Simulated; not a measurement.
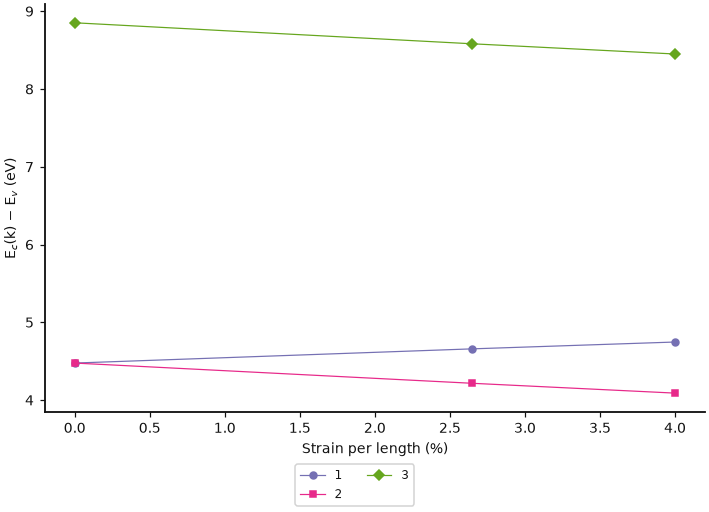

Lowest conduction level at each named k point, counted from the valence-band top at Γ. The curves are numbered.

System: zincblende BN, space group F-43m (No. 216), 2 atoms in the primitive cell, relaxed with r2SCAN; unstrained, cubic a = 3.610 Å. The cell is strained along x with the other two lengths held; symmetry fixes the atoms. Points keep the names of the unstrained cell; those that the strain makes unlike carry their directions on the cubic axes x, y, z. Level of theory: PBE, built-in PAW set, no spin polarisation, no spin-orbit coupling, 12×12×12 k mesh, 420 eV cutoff, Fermi-Dirac smearing of 0.02 eV.

> Which curve belongs to which k point: X [010]/[001], X [100] and Γ?

1 is X [100]; 2 is X [010]/[001]; 3 is Γ. X [010]/[001] falls by 0.39 eV, X [100] rises by 0.27 eV and Γ falls by 0.40 eV.

> How does the strain split the X points of the conduction band?

Unstrained, the X points are equivalent. At +4 % the lowest conduction level is 4.09 eV at X [010]/[001] and 4.75 eV at X [100] above the valence top, a splitting of 0.66 eV, or 164 meV for each 1 % of strain on average.

The strain splits the threefold valence top at Γ, and levels count from its highest part. LDA, GGA and most meta-GGA functionals understate gaps. The usual form of BN is layered hexagonal.

Time and hardware: 3 timed runs behind this (PBE single point; inputs of 2 atoms) took 0.99 to 3 s of wall time each, on 4 threads of Intel Xeon at 2.5 GHz (Skylake/Cascade Lake), where recorded. Launch command of the longest: `dft run input.yaml --threads 4 --pin off --max-ram 4608MiB --backend cpu --events-out ev --progress --plain --runs-dir out`. Some hosts were shared, and the program was a development build.
